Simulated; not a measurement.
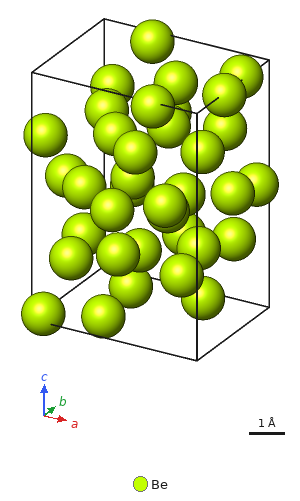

Starting frame of a dynamics run of a 36-atom cell of Be. It starts from the last geometry of an earlier run, with fresh velocities. Style: spheres-only. Shown: the simulation cell, slightly off an axis.

The calculation used DFT PBE, scalar-relativistic, plane waves, PAW.

Input
```yaml
accuracy: low
crystal:
  lattice:
    - [6.982643, 0.0, 0.0]
    - [-3.491321, 6.047146, 0.0]
    - [0.0, 0.0, 7.294534]
  atoms:
    - { symbol: Be, position: [0.04894072, 0.03290459, 0.02023611] }
    - { symbol: Be, position: [0.12768277, 0.23860688, 0.21397606] }
    - { symbol: Be, position: [-0.04838853, -0.07550083, 0.50022943] }
    - { symbol: Be, position: [0.01120899, 0.15001961, 0.71124896] }
    - { symbol: Be, position: [-0.00630733, 0.38104386, -0.01279576] }
    - { symbol: Be, position: [0.06289139, 0.56095275, 0.22897918] }
    - { symbol: Be, position: [0.02659493, 0.41541533, 0.49247328] }
    - { symbol: Be, position: [0.16918748, 0.63762834, 0.73230146] }
    - { symbol: Be, position: [-0.03774384, 0.68595944, -0.0102581] }
    - { symbol: Be, position: [0.19932159, 0.91939101, 0.37427689] }
    - { symbol: Be, position: [-0.07338329, 0.65053606, 0.51990474] }
    - { symbol: Be, position: [0.08454259, 0.90787611, 0.75758126] }
    - { symbol: Be, position: [0.3045053, -0.04081252, -0.03690194] }
    - { symbol: Be, position: [0.41333292, 0.2349031, 0.27756962] }
    - { symbol: Be, position: [0.46585152, 0.0326558, 0.50971278] }
    - { symbol: Be, position: [0.53579637, 0.19305593, 0.71979545] }
    - { symbol: Be, position: [0.3157581, 0.25511404, 0.00653337] }
    - { symbol: Be, position: [0.42711415, 0.50233053, 0.23857887] }
    - { symbol: Be, position: [0.23221293, 0.18163657, 0.53106413] }
    - { symbol: Be, position: [0.30628662, 0.44065058, 0.70259944] }
    - { symbol: Be, position: [0.29814553, 0.67540531, 0.03398754] }
    - { symbol: Be, position: [0.5126172, 0.92373198, 0.22870416] }
    - { symbol: Be, position: [0.30086121, 0.69345392, 0.47092057] }
    - { symbol: Be, position: [0.48503468, 0.78488875, 0.7454403] }
    - { symbol: Be, position: [0.71402279, 0.03104761, -0.02960351] }
    - { symbol: Be, position: [0.8027372, 0.22663476, 0.25974133] }
    - { symbol: Be, position: [0.76690447, 0.07837717, 0.56735042] }
    - { symbol: Be, position: [0.8677345, 0.36731756, 0.73890603] }
    - { symbol: Be, position: [0.70159909, 0.37776828, -0.0114224] }
    - { symbol: Be, position: [0.7561889, 0.56861114, 0.28751663] }
    - { symbol: Be, position: [0.67325293, 0.32839906, 0.4758603] }
    - { symbol: Be, position: [0.60892809, 0.48948457, 0.77313041] }
    - { symbol: Be, position: [0.7094913, 0.7344032, 0.04229053] }
    - { symbol: Be, position: [0.81799898, 0.91271967, 0.26002875] }
    - { symbol: Be, position: [0.62104792, 0.6664285, 0.46048734] }
    - { symbol: Be, position: [0.79802963, 0.83696156, 0.71955636] }
basis:
  ecutwfc: 420.0
kpoints:
  mp_grid: { grid: [2, 2, 2] }
hamiltonian:
  xc: pbe
scf:
  occupations: { method: fermi_dirac, width: 0.24 }
  lower_state_search: "off"
md:
  timestep: 1
  n_steps: 100
  ensemble: nvt_langevin
  temperature: 1680.0
  initial_velocities: maxwell_boltzmann
  seed: 655024
  friction: 0.05
```

Run as
```bash
dft run input.yaml --threads 1 --pin off --max-ram 3072MiB --backend cpu --events-out ev --progress --plain --runs-dir out
```

What does the trajectory do?

Answer. The mean temperature in the second half is 1888 K (standard deviation 248 K). The potential energy in the second half lies on average 147 meV per atom below the first frame. Root-mean-square distances from the starting positions over the second half, with the common drift of all atoms taken out: Be 0.61 Å. The run lasts only 100 fs, too short to tell vibration from diffusion.

Along the run (each row but the first and the last is the mean over the interval that it begins):

```
time (fs)  potential energy (meV/atom)  T (K)
      0.0                          0.0   1633
     10.0                        -55.4   2238
     20.0                        -62.2   2036
     30.0                       -120.5   2630
     40.0                       -105.5   1900
     50.0                       -112.5   1975
     60.0                       -138.5   1940
     70.0                       -166.1   2146
     80.0                       -133.0   1721
     90.0                       -178.8   1696
    100.0                       -202.1   1505
```

The paths of the atoms:

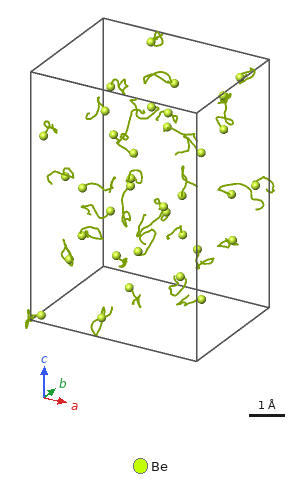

Limits of the set-up: the k-point mesh may be coarse for a cell with partly filled bands; the program's low-accuracy preset was used.

The run took 14 min on 1 thread of Arm Neoverse V1, on a shared host, peak memory 0.7 GiB.
